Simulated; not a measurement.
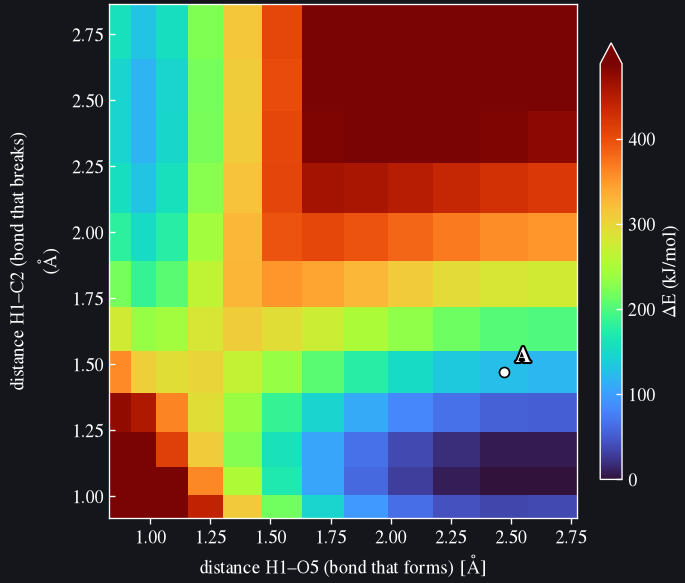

The reacting system C₂H₄O₂ (one molecule; an intramolecular 1,3-shift). First axis: distance H1–O5 (bond that forms). Second axis: distance H1–C2 (bond that breaks). Relaxed at each point: all other coordinates. The grid has 12 × 12 points. Points are written as (first, second). All energies are given in kJ/mol relative to the lowest grid point. Energies and slopes of some neighbouring points disagree (a jump in structure or state, or too coarse a mesh). The reference is spin-restricted, so regions where a bond is pulled apart into radicals lie too high. Theory: RKS PBE0-D4/def2-SVP.

The picture shows one coloured cell a grid point, one colour for all values above the top of the scale, the point A.

Is A at rest? If not, where is it pushed?

A, at (2.471 Å, 1.471 Å), is not a stationary point. The computed force is 38 kJ/mol for each Å towards larger values of the first coordinate and 480 kJ/mol for each Å towards smaller values of the second coordinate.

Timing: the run behind this (8 atoms in its input) took 22 min (wall time) on one thread of Arm Neoverse V2. Command: `dft run input.yaml --threads 1 --pin off --max-ram 2560MiB --backend cpu --events-out ev --progress --plain --runs-dir out`. The host was shared, so the time is rough. The program was a development build.
